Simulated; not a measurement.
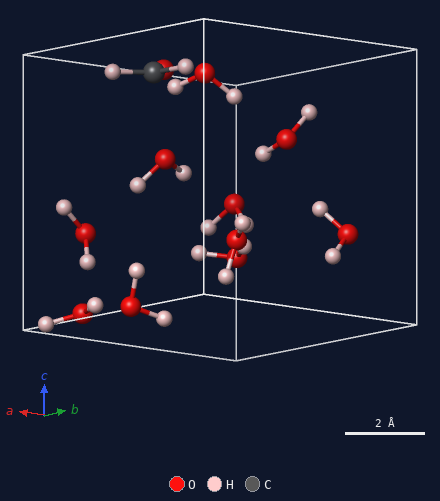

Starting frame of a dynamics run of a periodic cell with 10 H2O + 1 H2CO at 0.967 g/cm³. A ball-and-stick model of the simulation cell, seen from a free direction.

The calculation used DFT PBE-D3(BJ), scalar-relativistic, plane waves, PAW.

The input:
```yaml
accuracy: low
crystal:
  lattice:
    - [7.120367, 0.0, 0.0]
    - [0.0, 7.120367, 0.0]
    - [0.0, 0.0, 7.120367]
  atoms:
    - { symbol: O, position: [0.92838923, 0.24593252, 1.03096723] }
    - { symbol: H, position: [0.97929722, 0.37526988, 1.03913624] }
    - { symbol: H, position: [1.03551253, 0.16959398, 0.99060508] }
    - { symbol: O, position: [0.65043281, 0.59408124, 0.88979403] }
    - { symbol: H, position: [0.53978254, 0.62705357, 0.81314715] }
    - { symbol: H, position: [0.67875706, 0.46484411, 0.85361799] }
    - { symbol: O, position: [0.18431274, 0.8366567, 0.32474666] }
    - { symbol: H, position: [0.28125163, 0.86781101, 0.23015089] }
    - { symbol: H, position: [0.24813869, 0.75765618, 0.4195127] }
    - { symbol: O, position: [1.02885433, 0.63085722, -0.00454983] }
    - { symbol: H, position: [1.05638228, 0.69628328, 0.11374141] }
    - { symbol: H, position: [0.89887611, 0.66274686, -0.03830542] }
    - { symbol: O, position: [0.7739824, 0.08040401, 0.36097763] }
    - { symbol: H, position: [0.81766244, 0.14236455, 0.2443861] }
    - { symbol: H, position: [0.88543422, 0.09238793, 0.44160285] }
    - { symbol: O, position: [0.58437214, 0.69262279, 0.27817206] }
    - { symbol: H, position: [0.65310458, 0.80610196, 0.31671991] }
    - { symbol: H, position: [0.61660353, 0.67151571, 0.14466086] }
    - { symbol: O, position: [0.33265323, 0.39731805, 0.28059] }
    - { symbol: H, position: [0.40113841, 0.5165891, 0.29841462] }
    - { symbol: H, position: [0.4330061, 0.30630741, 0.2981995] }
    - { symbol: O, position: [0.14390939, 0.1602494, 0.52749579] }
    - { symbol: H, position: [0.1747959, 0.26013189, 0.43584212] }
    - { symbol: H, position: [0.16460479, 0.04224722, 0.45524165] }
    - { symbol: O, position: [0.3037698, 0.63811082, 0.68221138] }
    - { symbol: H, position: [0.29941575, 0.50379139, 0.64796778] }
    - { symbol: H, position: [0.21022204, 0.65240446, 0.78857372] }
    - { symbol: O, position: [0.52452774, 0.226306, 0.63924758] }
    - { symbol: H, position: [0.60872352, 0.17437648, 0.54211952] }
    - { symbol: H, position: [0.39754533, 0.17963125, 0.6090043] }
    - { symbol: O, position: [0.34590646, 0.00758022, 0.01264599] }
    - { symbol: C, position: [0.47921256, 0.11049484, -0.02525244] }
    - { symbol: H, position: [0.46215019, 0.26636015, -0.02251886] }
    - { symbol: H, position: [0.6274512, 0.05735163, -0.0327627] }
basis:
  ecutwfc: 420.0
kpoints:
  mp_grid: { grid: [1, 1, 1] }
hamiltonian:
  xc: pbe
  dispersion: d3bj
scf:
  occupations: { method: fermi_dirac, width: 0.05 }
  lower_state_search: "off"
md:
  timestep: 0.75
  n_steps: 300
  ensemble: nvt_langevin
  temperature: 1000.0
  initial_velocities: maxwell_boltzmann
  seed: 888154
  friction: 0.02
```

Run as
```bash
dft run input.yaml --threads 1 --pin off --max-ram 3072MiB --backend cpu --events-out ev --progress --plain --runs-dir out
```

**Predict how the run goes.**

Over the second half the temperature averages 924 K (spread ±117 K). The potential energy still changes at the end, so equilibrium isn't shown. The potential energy in the second half lies on average 107 meV per atom above the first frame. Root-mean-square distances from the starting positions over the second half, with the common drift of all atoms taken out: H 1.31 Å, O 0.92 Å, C 0.69 Å. The heavy atoms stay within a fraction of a molecule's size of their starting places; so short a run doesn't tell a liquid from a solid.

Along the run (each row but the first and the last is the mean over the interval that it begins):

| time (fs) | potential energy (meV/atom) | T (K) |
| --- | --- | --- |
| 0.0 | 0.0 | 971 |
| 37.5 | 70.4 | 758 |
| 75.0 | 88.3 | 763 |
| 112.5 | 93.6 | 869 |
| 150.0 | 110.4 | 918 |
| 187.5 | 116.7 | 981 |
| 225.0 | 113.9 | 1055 |

The paths of the atoms:

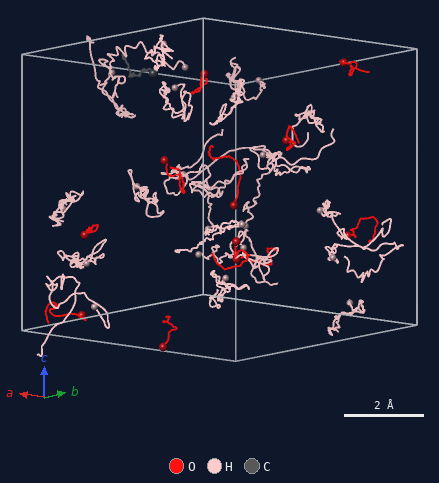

Limits of the set-up: the program's low-accuracy preset was used; the periodic images lie only 7.1 Å apart, so the values are limited by the cell's size.

Cost: 3.6 min on 1 thread of AMD EPYC 9R45 96-Core Processor (Zen 5), on a shared host, peak memory 0.45 GiB.
